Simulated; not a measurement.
**Mending a single-point calculation on LaCoO₃**

System: LaCoO₃ (Pm-3m, 20 atoms in the cell).
Method of run 1: DFT, gga, plane waves, PAW, Ueff = 3.32 eV on Co d.

The structure was built on a prototype by a generator; it need not be a known phase. Text and figures count atoms from 1; the logs count them from 0 in places.

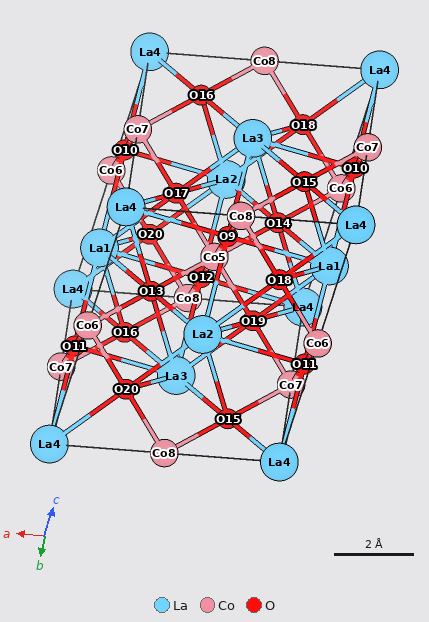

Fig. 1: The input geometry (ball-and-stick view of the cell of the calculation, seen at an oblique angle; atoms are numbered from 1 in the order of the input). An atom can appear more than once, as a periodic image.

The input, run 1:
```yaml
crystal:
  lattice:
    - [-3.8196054141, 3.8196054141, 3.8196054141]
    - [3.8196054141, -3.8196054141, 3.8196054141]
    - [3.8196054141, 3.8196054141, -3.8196054141]
  atoms:
    - { symbol: La, position: [0.0, 0.5, 0.5] }
    - { symbol: La, position: [0.5, 0.0, 0.5] }
    - { symbol: La, position: [0.5, 0.5, 0.0] }
    - { symbol: La, position: [0.0, 0.0, 0.0] }
    - { symbol: Co, position: [0.5, 0.5, 0.5] }
    - { symbol: Co, position: [0.0, 0.0, 0.5] }
    - { symbol: Co, position: [0.0, 0.5, 0.0] }
    - { symbol: Co, position: [0.5, 0.0, 0.0] }
    - { symbol: O, position: [0.5, 0.75, 0.75] }
    - { symbol: O, position: [0.0, 0.25, 0.75] }
    - { symbol: O, position: [0.0, 0.75, 0.25] }
    - { symbol: O, position: [0.5, 0.25, 0.25] }
    - { symbol: O, position: [0.75, 0.75, 0.5] }
    - { symbol: O, position: [0.25, 0.25, 0.5] }
    - { symbol: O, position: [0.25, 0.75, 0.0] }
    - { symbol: O, position: [0.75, 0.25, 0.0] }
    - { symbol: O, position: [0.75, 0.5, 0.75] }
    - { symbol: O, position: [0.25, 0.0, 0.75] }
    - { symbol: O, position: [0.25, 0.5, 0.25] }
    - { symbol: O, position: [0.75, 0.0, 0.25] }
basis:
  ecutwfc: 420
  xc_grid: 2
kpoints:
  mp_grid: { grid: [3, 3, 3], shift: [0.0, 0.0, 0.0] }
hamiltonian:
  xc: gga
  hubbard: { sites: [{ species: Co, l: d, u_eff: 3.32 }] }
scf:
  occupations: { method: gaussian, width: 0.02 }
  max_iter: 100
output:
  forces: true
  eigenvalues: true
  stress: true
```

Command:
```bash
dft run input.yaml --threads 8 --pin off --max-ram 14336MiB --backend cpu --events-out ev --progress --plain --runs-dir out
```

Hardware: 8 threads of Intel Xeon (Granite Rapids), 32 GiB of memory available, shared host.

Output (run 1):
```
Error: YAML parse error: error: line 33 column 7: hamiltonian.xc: unknown variant `gga`, expected one of `lda`, `lda-pw`, `pw92`, `pbe`, `pbesol`, `rpbe`, `revpbe`, `blyp`, `pbe0`, `revpbe0`, `b3lyp`, `b3lyp5`, `hse06`, `wpbeh`, `hiss`, `lc_wpbe`, `cam_b3lyp`, `hf`, `r2scan`, `r2scanh`, `r2scan0`, `r2scan50`
  --> <input>:33:7
   |
31 |   mp_grid: { grid: [3, 3, 3], shift: [0.0, 0.0, 0.0] }
32 | hamiltonian:
33 |   xc: gga
   |       ^ hamiltonian.xc: unknown variant `gga`, expected one of `lda`, `lda-pw`, `pw92`, `pbe`, `pbesol`, `rpbe`, `revpbe`, `blyp`, `pbe0`, `revpbe0`, `b3lyp`, `b3lyp5`, `hse06`, `wpbeh`, `hiss`, `lc_wpbe`, `cam_b3lyp`, `hf`, `r2scan`, `r2scanh`, `r2scan0`, `r2scan50`
34 |   hubbard: { sites: [{ species: Co, l: d, u_eff: 3.32 }] }
35 | scf:
   |
```

### What went wrong, and how is the input to be mended?

This input holds a deliberate fault: an unknown functional (`hamiltonian.xc`). The program refused the input: “YAML parse error: error: line 33 column 7: hamiltonian.xc: unknown variant `gga`, expected one of `lda`, `lda-pw`, `pw92`, `pbe`, `pbesol`, `rpbe`, `revpbe`, `blyp`, `pbe0`, `revpbe0`, `b3lyp`, `b3lyp5`, `hse06`, `wpbeh`, `hiss`, `lc_wpbe`, `cam_b3lyp`, `hf`, `r2scan`, `r2scanh`, `r2scan0`, `r2scan50` --> …”

A run of the same system that converges differs from this input as follows (lines with − go, lines with + come):
```diff
-  xc: gga
+  xc: pbe
-  max_iter: 100
```

Output, shortened to warnings, some set-up lines, iterations and results (run 2):
```
Basis set: ecut = 420 eV, 4321 PW (Γ), exchange–correlation on 90×90×90 points (8 copies of the dense FFT grid, shifted against one another)
Symmetry: 192 space group operations
k-points: 4 of 27
Initial density: superposition of atomic densities (chi_scale 0.1, normalization cell, long waves of neutral atoms under a Hubbard term (reshape's long-wave potential 0.00 eV rms, cloud 2.73 Å wide))
[...]
SCF iter   1: F=—  HF=-52323.497141 eV  |F-HF|=—  |Δ(HF+E_count)|=         —  Δρ=2.64e-1  dr2=1.20e2  ethr=3.10e-3  ⟨swp⟩=3.8  Hψ=1659  notcnv=0
SCF iter   2: F=—  HF=-52340.770039 eV  |F-HF|=—  |Δ(HF+E_count)|=    1.73e1  Δρ=4.38e-1  dr2=3.06e2  ethr=3.10e-3  ⟨swp⟩=4.2  Hψ=1623  notcnv=0  defer=29  recentre
SCF iter   3: F=—  HF=-52317.137327 eV  |F-HF|=—  |Δ(HF+E_count)|=    2.36e1  Δρ=6.49e-2  dr2=2.23e0  ethr=3.10e-3  ⟨swp⟩=3.5  Hψ=1111  notcnv=0  defer=44
SCF iter   4: F=—  HF=-52319.527353 eV  |F-HF|=—  |Δ(HF+E_count)|=    2.39e0  Δρ=4.55e-2  dr2=1.28e0  ethr=1.21e-3  ⟨swp⟩=2.0  Hψ=684  notcnv=0  defer=56
SCF iter   5: F=—  HF=-52321.044072 eV  |F-HF|=—  |Δ(HF+E_count)|=    1.52e0  Δρ=1.77e-2  dr2=5.61e-1  ethr=6.97e-4  ⟨swp⟩=2.8  Hψ=810  notcnv=0  defer=60
SCF iter   6: F=—  HF=-52321.098092 eV  |F-HF|=—  |Δ(HF+E_count)|=   5.40e-2  Δρ=8.59e-3  dr2=2.47e-1  ethr=3.05e-4  ⟨swp⟩=2.5  Hψ=586  notcnv=0  defer=60
SCF iter   7: F=—  HF=-52321.035265 eV  |F-HF|=—  |Δ(HF+E_count)|=   6.28e-2  Δρ=6.29e-3  dr2=6.38e-2  ethr=1.34e-4  ⟨swp⟩=2.2  Hψ=844  notcnv=0  defer=58
SCF iter   8: F=—  HF=-52321.029435 eV  |F-HF|=—  |Δ(HF+E_count)|=   5.83e-3  Δρ=1.84e-3  dr2=5.70e-3  ethr=3.47e-5  ⟨swp⟩=2.2  Hψ=724  notcnv=0  defer=58
SCF iter   9: F=—  HF=-52321.028458 eV  |F-HF|=—  |Δ(HF+E_count)|=   9.77e-4  Δρ=3.07e-4  dr2=1.62e-4  ethr=3.10e-6  ⟨swp⟩=2.0  Hψ=778  notcnv=0  defer=58
SCF iter  10: F=—  HF=-52321.028453 eV  |F-HF|=—  |Δ(HF+E_count)|=   4.79e-6  Δρ=8.96e-5  dr2=1.03e-5  ethr=8.78e-8  ⟨swp⟩=2.2  Hψ=695  notcnv=0  defer=58
SCF iter  11: F=—  HF=-52321.028176 eV  |F-HF|=—  |Δ(HF+E_count)|=   2.77e-4  Δρ=1.42e-5  dr2=2.83e-7  ethr=5.60e-9  ⟨swp⟩=2.0  Hψ=752  notcnv=0  defer=58
SCF iter  12: F=-52321.028176 eV  HF=-52321.028176 eV  |F-HF|=7.60e-8  |Δ(HF+E_count)|=   1.12e-7  Δρ=7.49e-6  dr2=9.49e-8  ethr=5.43e-11  ⟨swp⟩=13.8  Hψ=2313  notcnv=0
SCF 1 converged in 12 iterations: F = -52321.028176 eV  dr2 = 9.49e-8
SCF converged after 12 iterations
Free energy (F): -52321.028176 eV
Harris-Foulkes:  -52321.028176 eV  (|F-HF|=7.60e-8)
Internal energy: -52321.028176 eV  (E = F + TS)
E sigma→0 (E₀):  -52321.028176 eV
Fermi energy:    13.154595 eV
--- Per-component energies (eV) ---
  E_band       = -1033.636434
  E_kinetic    = 4667.501892
  E_local      = -19923.524948  (includes V_loc(G=0)·N_el)
  E_nonlocal   = 2775.330068
  E_hartree    = 8313.810484
  E_xc         = -2079.801417
  E_vxc        = -2542.885314  (∫ρ·V_xc dr)
  E_hubbard    = 6.183225  (on-site DFT+U / exact-exchange correction)
  E_vhub       = -36.060570  (the Hubbard potential's part of the band-sum identity)
  E_paw        = -29607.033192  (= ΣΔE_a)
  E_vpaw       = -2601.605312  (= ΣTr[D̂ρ^β])
  E_aug_tail   = 0.028864  (compensation charges beyond the density's cutoff)
  E_ewald      = -16473.523152
  E_smearing   = -0.000000  (= −TS)
  E_closure    = -0.000000  (closes the sum)
  Σ components = -52321.028176   (vs F -52321.028176, Δ=0.00e0)
--- Forces (eV/Å), atoms counted from 1 ---
  atom   1  La     0.00000000     0.00000000    -0.00000000
  atom   2  La     0.00000000    -0.00000000     0.00000000
  atom   3  La     0.00000000    -0.00000000     0.00000000
  atom   4  La     0.00000000    -0.00000000    -0.00000000
  atom   5  Co     0.00000000    -0.00000000    -0.00000000
  atom   6  Co     0.00000000    -0.00000000    -0.00000000
  atom   7  Co     0.00000000    -0.00000000     0.00000000
  atom   8  Co     0.00000000    -0.00000000    -0.00000000
  atom   9  O      0.00000000     0.00000000    -0.00000000
  atom  10  O      0.00000000    -0.00000000     0.00000000
  atom  11  O      0.00000000     0.00000000    -0.00000000
  atom  12  O      0.00000000     0.00000000    -0.00000000
  atom  13  O      0.00000000    -0.00000000    -0.00000000
  atom  14  O      0.00000000    -0.00000000     0.00000000
  atom  15  O      0.00000000    -0.00000000     0.00000000
  atom  16  O     -0.00000000    -0.00000000    -0.00000000
  atom  17  O      0.00000000     0.00000000     0.00000000
  atom  18  O      0.00000000    -0.00000000     0.00000000
  atom  19  O     -0.00000000     0.00000000     0.00000000
  atom  20  O     -0.00000000     0.00000000     0.00000000
  max |Σ_I F_I| component: 7.55e-26 eV/Å
--- Stress (GPa, compression-positive) ---
       -0.003404       0.000000       0.000000
       -0.000000      -0.003404      -0.000000
       -0.000000       0.000000      -0.003404
  P = ⅓ Tr σ = -0.0034 GPa (-0.034 kbar)
Occupation matrices written to [file]
```

The two runs side by side:

| quantity | run 1 | run 2 |
| --- | --- | --- |
| outcome | refused | converged |
| free energy per atom (eV) | – | −2616.0514 |
| gap on the mesh (eV) | – | 0.78 |
| pressure (GPa) | – | 0.00 |
| volume per atom (Å³) | – | 11.15 |
| largest force (eV/Å) | – | 0.000 |
| SCF iterations | – | 12 |
| irreducible k-points | – | 4 |
| plane waves at Γ | – | 4321 |
